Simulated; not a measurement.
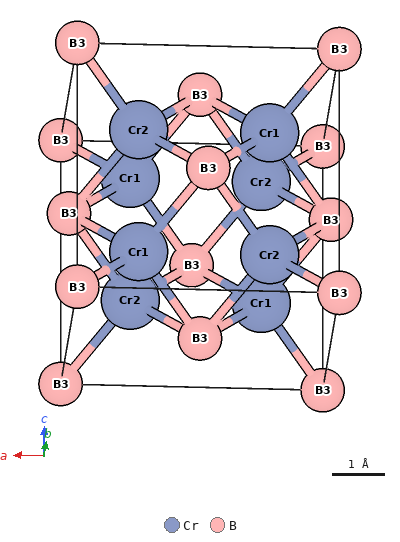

Fig. 1: The structure as given in the input (ball-and-stick view of the cell 4 times as large as that of the calculation, set on its symmetry axes, seen at an oblique angle; atoms are numbered from 1 in the order of the input).

# Cr$_{2}$B: one change and its effect

System: Cr$_{2}$B (3 atoms in the cell).
Method of run A: DFT, r2SCAN, plane waves, PAW, Ueff = 5 eV on Cr d, no spin polarisation.

The structure is a generated one, with these elements put on the sites of a known structure type; it need not be a known phase. Text and figures count atoms from 1; the logs count them from 0 in places.

## Input, run A
```yaml
crystal:
  lattice:
    - [0.0, 2.568048, 2.568048]
    - [2.568048, 0.0, 2.568048]
    - [2.568048, 2.568048, 0.0]
  atoms:
    - { symbol: Cr, position: [0.25, 0.25, 0.25] }
    - { symbol: Cr, position: [0.75, 0.75, 0.75] }
    - { symbol: B, position: [0.0, 0.0, 0.0] }
  symmetry: { tolerance: 0.0003 }
kpoints:
  mp_grid: { grid: [6, 6, 6], shift: [0, 0, 0] }
magnetization:
  spin_polarized: false
scf:
  occupations: { method: fermi_dirac }
hamiltonian:
  pseudopotentials: { kind: paw }
  xc: r2scan
  hubbard: { sites: [{ species: Cr, l: d, u_eff: 5.0 }], double_counting: fll }
basis:
  ecutwfc: 500
output:
  forces: true
  stress: true
  eigenvalues: true
```

Launched with:
```bash
dft run input.yaml --threads 1 --pin off --max-ram 2560MiB --backend cpu --events-out ev --progress --plain --runs-dir out
```

Hardware: 1 thread of Intel Xeon (Sapphire Rapids), 64 GiB of memory available, shared host.

## Output, shortened to warnings, some set-up lines, iterations and results (run A)
```
Basis set: ecut = 500 eV, 869 PW (Γ), exchange–correlation on 108×108×108 points (64 copies of the dense FFT grid, shifted against one another)
Symmetry: 48 space group operations
k-points: 16 of 216
Initial density: superposition of atomic densities (chi_scale 0.1, normalization cell, long waves kept (reshape's long-wave potential 0.00 eV rms))
[...]
SCF iter   1: F=—  HF=-6913.886294 eV  |F-HF|=—  |Δ(HF+E_count)|=         —  Δρ=2.62e-1  dr2=2.55e1  dr2_τ=8.08e-1  ethr=3.10e-3  ⟨swp⟩=4.4  Hψ=2586  notcnv=0
SCF iter   2: F=—  HF=-6909.019496 eV  |F-HF|=—  |Δ(HF+E_count)|=    4.87e0  Δρ=6.11e-2  dr2=6.40e-1  dr2_τ=1.99e-1  ethr=3.10e-3  ⟨swp⟩=3.1  Hψ=1015  notcnv=0  defer=4
SCF iter   3: F=—  HF=-6909.457872 eV  |F-HF|=—  |Δ(HF+E_count)|=   4.38e-1  Δρ=4.24e-2  dr2=3.09e-1  dr2_τ=2.62e-2  ethr=2.06e-3  ⟨swp⟩=2.0  Hψ=725  notcnv=0  defer=5
SCF iter   4: F=—  HF=-6910.270411 eV  |F-HF|=—  |Δ(HF+E_count)|=   8.13e-1  Δρ=2.77e-2  dr2=1.96e-1  dr2_τ=5.45e-3  ethr=9.96e-4  ⟨swp⟩=2.6  Hψ=774  notcnv=0  defer=5
SCF iter   5: F=—  HF=-6910.306454 eV  |F-HF|=—  |Δ(HF+E_count)|=   3.60e-2  Δρ=9.75e-3  dr2=2.56e-2  dr2_τ=9.39e-4  ethr=6.31e-4  ⟨swp⟩=2.2  Hψ=747  notcnv=0  defer=6
SCF iter   6: F=—  HF=-6910.311506 eV  |F-HF|=—  |Δ(HF+E_count)|=   5.05e-3  Δρ=2.24e-3  dr2=1.89e-3  dr2_τ=7.74e-5  ethr=8.25e-5  ⟨swp⟩=2.6  Hψ=591  notcnv=0  defer=6
SCF iter   7: F=—  HF=-6910.311967 eV  |F-HF|=—  |Δ(HF+E_count)|=   4.61e-4  Δρ=1.19e-3  dr2=5.04e-4  dr2_τ=9.62e-6  ethr=6.10e-6  ⟨swp⟩=2.1  Hψ=490  notcnv=0  defer=6
SCF iter   8: F=—  HF=-6910.312054 eV  |F-HF|=—  |Δ(HF+E_count)|=   8.69e-5  Δρ=2.11e-4  dr2=2.04e-5  dr2_τ=3.33e-7  ethr=1.63e-6  ⟨swp⟩=2.0  Hψ=480  notcnv=0  defer=6
SCF iter   9: F=—  HF=-6910.312096 eV  |F-HF|=—  |Δ(HF+E_count)|=   4.16e-5  Δρ=1.39e-4  dr2=5.71e-6  dr2_τ=1.25e-7  ethr=6.60e-8  ⟨swp⟩=2.0  Hψ=493  notcnv=0  defer=6
SCF iter  10: F=-6910.312099 eV  HF=-6910.312099 eV  |F-HF|=4.97e-10  |Δ(HF+E_count)|=   3.54e-6  Δρ=1.95e-5  dr2=9.33e-8  dr2_τ=2.73e-9  ethr=3.23e-10  ⟨swp⟩=5.5  Hψ=1809  …
SCF 1 converged in 10 iterations: F = -6910.312099 eV  dr2 = 9.33e-8
SCF converged after 10 iterations
Free energy (F): -6910.312099 eV
Harris-Foulkes:  -6910.312099 eV  (|F-HF|=4.97e-10)
Internal energy: -6910.235233 eV  (E = F + TS)
E sigma→0 (E₀):  -6910.273666 eV
Entropy (-TS):   -0.076866 eV (-25.622 meV/atom)
Fermi energy:    15.277786 eV
--- Per-component energies (eV) ---
  E_band       = -420.410898
  E_kinetic    = 732.447256
  E_local      = -2924.624518  (includes V_loc(G=0)·N_el)
  E_nonlocal   = 171.507698
  E_hartree    = 1257.737954
  E_xc         = -305.406539
  E_vxc        = -439.205993  (∫ρ·V_xc dr)
  E_hubbard    = 8.726953  (on-site DFT+U / exact-exchange correction)
  E_vhub       = -7.479480  (the Hubbard potential's part of the band-sum identity)
  E_paw        = -2485.117966  (= ΣΔE_a)
  E_vpaw       = -495.260883  (= ΣTr[D̂ρ^β])
  E_aug_tail   = 0.000383  (compensation charges beyond the density's cutoff)
  E_vtau       = 26.710304  (kinetic-family band-sum trace: ∫τ·v_τ [+ j·A + Jᵃ·Aᵃ] dr)
  E_ewald      = -3364.943358
  E_core_change = -0.563097  (= ΣΔE_core)
  E_smearing   = -0.076866  (= −TS)
  E_closure    = 0.000000  (closes the sum)
  Σ components = -6910.312099   (vs F -6910.312099, Δ=0.00e0)
--- Forces (eV/Å), atoms counted from 1 ---
  atom   1  Cr    -0.00000000    -0.00000000     0.00000000
  atom   2  Cr    -0.00000000    -0.00000000    -0.00000000
  atom   3  B     -0.00000000     0.00000000     0.00000000
  max |Σ_I F_I| component: 6.94e-17 eV/Å
--- Stress (GPa, compression-positive) ---
        0.833641      -0.000000      -0.000000
       -0.000000       0.833641       0.000000
       -0.000000       0.000000       0.833641
  P = ⅓ Tr σ = 0.8336 GPa (8.336 kbar)
Occupation matrices written to [file]
```

The input of run B differs as follows (lines with − go, lines with + come):
```diff
-  hubbard: { sites: [{ species: Cr, l: d, u_eff: 5.0 }], double_counting: fll }
```

How does run B compare with run A?

The total energies belong to different models, so their difference says nothing on which is more stable or more accurate. The pressure goes from 0.83 to −19.20 GPa. The SCF takes 8 iterations against 10. The two runs start from different initial densities, which also moves the count.

## Output, shortened to warnings, some set-up lines, iterations and results (run B)
```
Basis set: ecut = 500 eV, 869 PW (Γ), exchange–correlation on 108×108×108 points (64 copies of the dense FFT grid, shifted against one another)
Symmetry: 48 space group operations
k-points: 16 of 216
Initial density: superposition of atomic densities (neutral atoms: chi_scale 0, normalization atom), corrected by the library's trained network
[...]
SCF iter   1: F=—  HF=-6920.937189 eV  |F-HF|=—  |Δ(HF+E_count)|=         —  Δρ=1.48e-2  dr2=5.49e-2  dr2_τ=1.38e-1  ethr=1.77e-3  ⟨swp⟩=3.8  Hψ=1165  notcnv=0
SCF iter   2: F=—  HF=-6920.954848 eV  |F-HF|=—  |Δ(HF+E_count)|=   1.77e-2  Δρ=7.43e-3  dr2=8.67e-3  dr2_τ=1.34e-3  ethr=1.77e-4  ⟨swp⟩=2.0  Hψ=639  notcnv=0
SCF iter   3: F=—  HF=-6920.956244 eV  |F-HF|=—  |Δ(HF+E_count)|=   1.40e-3  Δρ=4.42e-3  dr2=3.24e-3  dr2_τ=3.48e-4  ethr=2.80e-5  ⟨swp⟩=2.0  Hψ=462  notcnv=0
SCF iter   4: F=—  HF=-6920.958517 eV  |F-HF|=—  |Δ(HF+E_count)|=   2.27e-3  Δρ=7.44e-4  dr2=2.91e-4  dr2_τ=4.38e-6  ethr=1.04e-5  ⟨swp⟩=2.0  Hψ=392  notcnv=0
SCF iter   5: F=—  HF=-6920.958836 eV  |F-HF|=—  |Δ(HF+E_count)|=   3.19e-4  Δρ=2.97e-4  dr2=3.31e-5  dr2_τ=1.67e-6  ethr=9.37e-7  ⟨swp⟩=2.0  Hψ=438  notcnv=0
SCF iter   6: F=—  HF=-6920.958891 eV  |F-HF|=—  |Δ(HF+E_count)|=   5.49e-5  Δρ=1.32e-4  dr2=6.03e-6  dr2_τ=1.68e-7  ethr=1.07e-7  ⟨swp⟩=2.0  Hψ=438  notcnv=0
SCF iter   7: F=—  HF=-6920.958903 eV  |F-HF|=—  |Δ(HF+E_count)|=   1.16e-5  Δρ=2.45e-5  dr2=1.57e-7  dr2_τ=2.98e-9  ethr=1.94e-8  ⟨swp⟩=2.0  Hψ=443  notcnv=0
SCF iter   8: F=-6920.958904 eV  HF=-6920.958904 eV  |F-HF|=1.58e-8  |Δ(HF+E_count)|=   1.20e-6  Δρ=1.06e-5  dr2=3.22e-8  dr2_τ=1.09e-9  ethr=3.23e-10  ⟨swp⟩=5.8  Hψ=1225  …
SCF 1 converged in 8 iterations: F = -6920.958904 eV  dr2 = 3.22e-8
SCF converged after 8 iterations
Free energy (F): -6920.958904 eV
Harris-Foulkes:  -6920.958904 eV  (|F-HF|=1.58e-8)
Internal energy: -6920.851379 eV  (E = F + TS)
E sigma→0 (E₀):  -6920.905141 eV
Entropy (-TS):   -0.107525 eV (-35.842 meV/atom)
Fermi energy:    15.049888 eV
--- Per-component energies (eV) ---
  E_band       = -420.631711
  E_kinetic    = 730.865488
  E_local      = -2919.222440  (includes V_loc(G=0)·N_el)
  E_nonlocal   = 168.984373
  E_hartree    = 1253.319686
  E_xc         = -304.921497
  E_vxc        = -439.072358  (∫ρ·V_xc dr)
  E_paw        = -2484.370948  (= ΣΔE_a)
  E_vpaw       = -495.834543  (= ΣTr[D̂ρ^β])
  E_aug_tail   = 0.000414  (compensation charges beyond the density's cutoff)
  E_vtau       = 26.996871  (kinetic-family band-sum trace: ∫τ·v_τ [+ j·A + Jᵃ·Aᵃ] dr)
  E_ewald      = -3364.943358
  E_core_change = -0.563097  (= ΣΔE_core)
  E_smearing   = -0.107525  (= −TS)
  E_closure    = 0.000000  (closes the sum)
  Σ components = -6920.958904   (vs F -6920.958904, Δ=0.00e0)
--- Forces (eV/Å), atoms counted from 1 ---
  atom   1  Cr     0.00000000    -0.00000000    -0.00000000
  atom   2  Cr     0.00000000    -0.00000000     0.00000000
  atom   3  B     -0.00000000    -0.00000000     0.00000000
  max |Σ_I F_I| component: 4.16e-17 eV/Å
--- Stress (GPa, compression-positive) ---
      -19.196844      -0.000000      -0.000000
       -0.000000     -19.196844       0.000000
       -0.000000       0.000000     -19.196844
  P = ⅓ Tr σ = -19.1968 GPa (-191.968 kbar)
```

## The two runs side by side

| quantity | run A | run B |
| --- | --- | --- |
| outcome | converged | converged |
| free energy per atom (eV) | −2303.4374 | −2306.9863 |
| energy per atom, smearing taken to zero (eV) | −2303.4246 | −2306.9684 |
| pressure (GPa) | 0.83 | −19.20 |
| largest force (eV/Å) | 0.000 | 0.000 |
| SCF iterations | 10 | 8 |
| irreducible k-points | 16 | 16 |
| plane waves at Γ | 869 | 869 |
| wall time (shared host) | 2.9 s | 1.8 s |

For both runs: The run has no spin polarisation, so a magnetic state may lie lower. For run B: The cell is under a tension of 19.2 GPa at this level, so it is not at its equilibrium volume.
